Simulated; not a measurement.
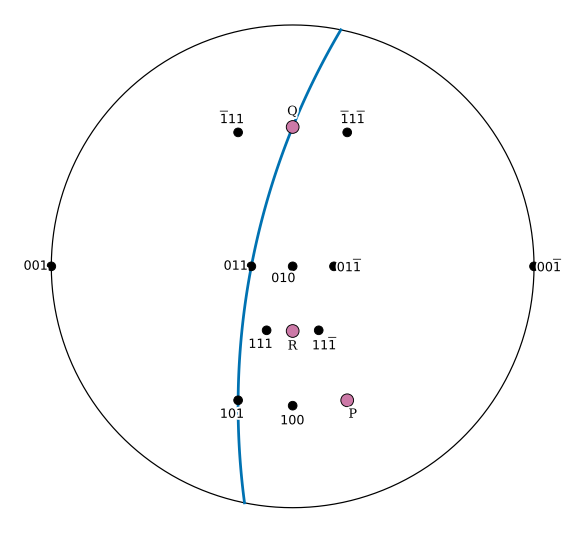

Crystal: CuO, the end point of a relaxation with DFT, PAW plane waves, r2scan; the starting structure was generated, so it need not be a known form of this composition. Stereographic projection of plane normals (upper hemisphere) centred on (0 1 0). Symmetry computed with spglib at a tolerance of 0.002 Å; standard conventional cell.

a = 2.971 Å, b = 2.971 Å, c = 7.295 Å, α = 90.00°, β = 90.00°, γ = 120.00°.

Index the poles marked P, Q, R.

Answer. P is (1 0 −1), in four indices (1 0 −1 −1), 61.9° from the centre; Q is (−1 1 0), in four indices (−1 1 0 0), 60.0° from the centre; R is (1 1 0), in four indices (1 1 −2 0), 30.0° from the centre.

Which zone does the coloured great circle trace?

Answer. The zone [1 1 −1]: its poles satisfy h + k − l = 0.

What is the angle between the normals of (1 1 −1) and (0 0 1), and what are their d_hkl = 1/|g|?

Answer. 101.5°; d = 1.456 Å and 7.295 Å.

Time and hardware: the run behind this (4 atoms in its input) took 43 s on 2 threads of Intel Xeon 6975P-C (Granite Rapids), with a peak memory of 0.79 GiB. The host was shared, and the program was a development build.
